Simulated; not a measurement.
Cell and atoms:

```
La Te
1.0
     6.44334    0.00000    0.00000
     0.00000    6.44334    0.00000
     0.00000    0.00000    6.44334
La Te
4 4
Direct
  0.50000 0.00000 0.00000
  0.50000 0.50000 0.50000
  0.00000 0.00000 0.50000
  0.00000 0.50000 0.00000
  0.00000 0.00000 0.00000
  0.00000 0.50000 0.50000
  0.50000 0.00000 0.50000
  0.50000 0.50000 0.00000
```

Q: Summarise the structure in words.

A: The stoichiometry is LaTe. The atoms follow space group Fm-3m (No. 225); the Bravais lattice is face-centred cubic. Prototype: rock salt (NaCl type). The cell comprises 4 formula units: 4 La, 4 Te. The coordination shell of La holds six Te in an octahedral arrangement at 3.22 Å. The coordination shell of Te holds six La in an octahedral arrangement at 3.22 Å. The bonds build a three-dimensional framework.

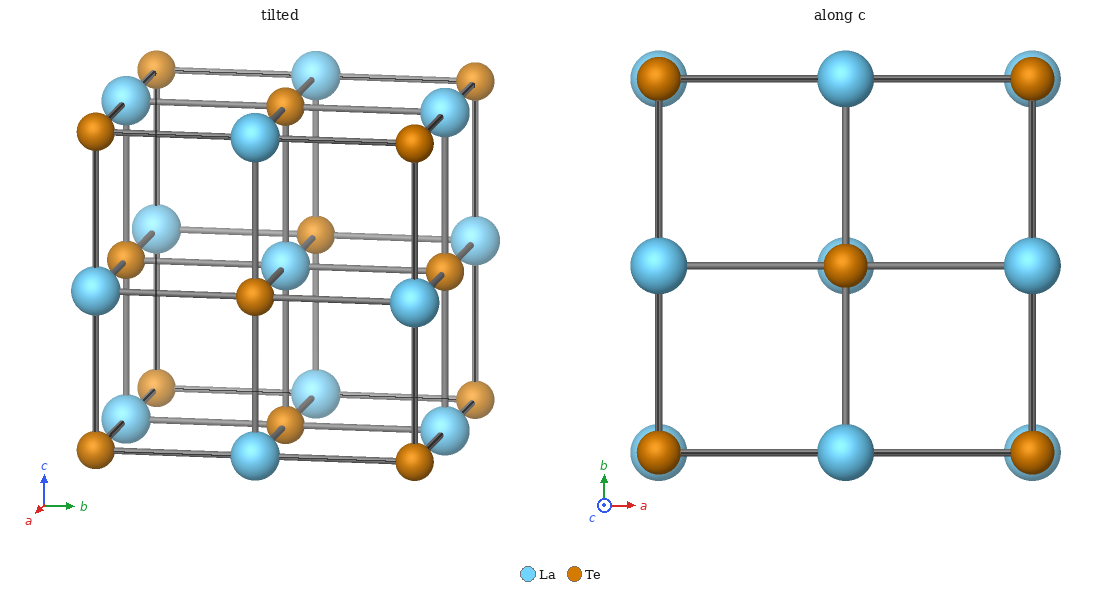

Ball-and-stick representation of a periodic structure, projected slightly off an axis and along the c axis. The parallelepiped is the conventional unit cell. Colours: lanthanum blue, tellurium orange.

Provenance: a structure type known for this compound. Earlier steps of the study may have refined or changed the cell and positions. A calculation with the program used it as input.

Time and hardware: a run of the PBE single point behind this (2 atoms in its input) took 0.59 s on 2 threads of Intel Xeon 6975P-C (Granite Rapids), with a peak memory of 0.4 GiB. Launch command: `dft run input.yaml --threads 2 --pin off --max-ram 3072MiB --backend cpu --events-out ev --progress --plain --runs-dir out`. The host was shared, and the program was a development build.
